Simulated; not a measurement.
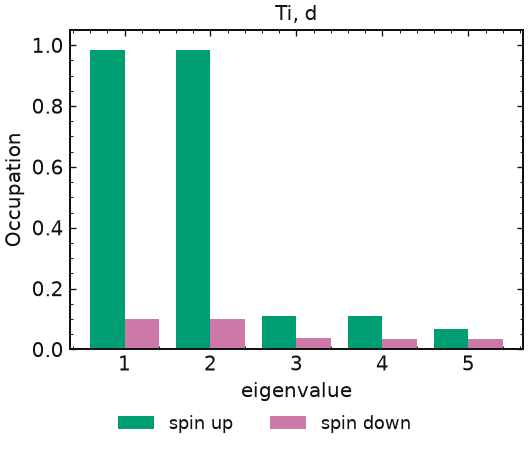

Eigenvalues of the local occupation matrix of the d shell (Löwdin-orthogonalised atomic projectors). System: TiO, space group Fm-3m, 4 atoms in the cell, a structure borrowed from another compound. Method: DFT with PBE, PAW plane waves, Ueff = 4.65 eV on Ti d, spin-polarised, 6×6×6 k mesh, 420 eV cutoff, Fermi-Dirac smearing of 0.1 eV.

Counting eigenvalues over 0.6 as filled, Ti has 2 filled d states (d²), 2 up and 0 down; the eigenvalues sum to 2.6. The small eigenvalues come from mixing with neighbours' orbitals.

This magnetic state lies 47 meV an atom above the lowest one found. The structure was built from a prototype or by substitution, so it need not be a known phase.

Timing: the run behind this (4 atoms in its input) took 37 s of wall time on one thread (processor not recorded). The program was a development build.
